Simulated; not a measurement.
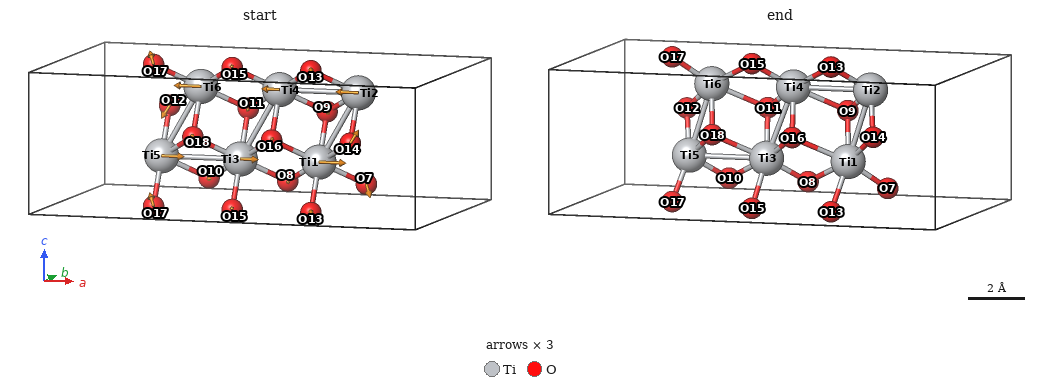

The structure of a wire of composition TiO₂ before (left) and after (right) a relaxation, at one scale. The orange arrows give the displacements (the part carried along by the change of the cell is left out), magnified 3 times.

A ball-and-stick model of the cell of the calculation, with the vacuum cut short, seen slightly off an axis.

Case: armchair ribbon, 6 formula units a period.

Computed with DFT PBE, scalar-relativistic, plane waves, PAW. Set-up: plane-wave cutoff 420 eV; k-point mesh 1 × 1 × 7; occupations gaussian; smearing width 0.05 eV; no spin polarisation; cell relaxed at fixed a, b, alpha, beta, gamma; force threshold 0.02 eV/Å; at most 45 steps.

**Summarise the run.**

The largest moves relative to the structure's centre, 0.35 Å, are those of Ti1 and Ti6. Largest moves by element: Ti 0.35 Å, O 0.20 Å. Along the periodic axis the drawn cell goes c 5.178 → 5.283 Å (+2.0 %). Near-neighbour distances that change, for instance: Ti1–Ti4 2.990 → 3.363 Å, Ti1–O16 1.977 → 2.256 Å, Ti3–O10 1.977 → 2.214 Å, Ti1–Ti2 2.990 → 2.775 Å. Bond angles that change, for instance: Ti3–O15–Ti6 98.2° → 104.8°, Ti1–O13–Ti2 98.2° → 92.8°, Ti3–O15–Ti4 98.2° → 95.6°. After 9 accepted moves (11 points after the start) the energy has fallen by 3.305 eV per cell of the calculation. The largest force component goes from 4 to 0.0054 eV/Å. The SCF was repeated twice at an unchanged geometry on a basis and grid sized afresh for the cell, which shifted the energy by 20.1 meV per cell of the calculation at most.

Cost: the PBE cell relaxation behind this (18 atoms in its input) took 41 s (wall time) on 4 threads of AMD EPYC 9R45 (Zen 5), with a peak memory of 2.2 GiB. Launch command: `dft run input.yaml --threads 4 --pin off --max-ram 9216MiB --backend cpu --events-out ev --progress --plain --runs-dir out`. The host was shared, and the program was a development build.
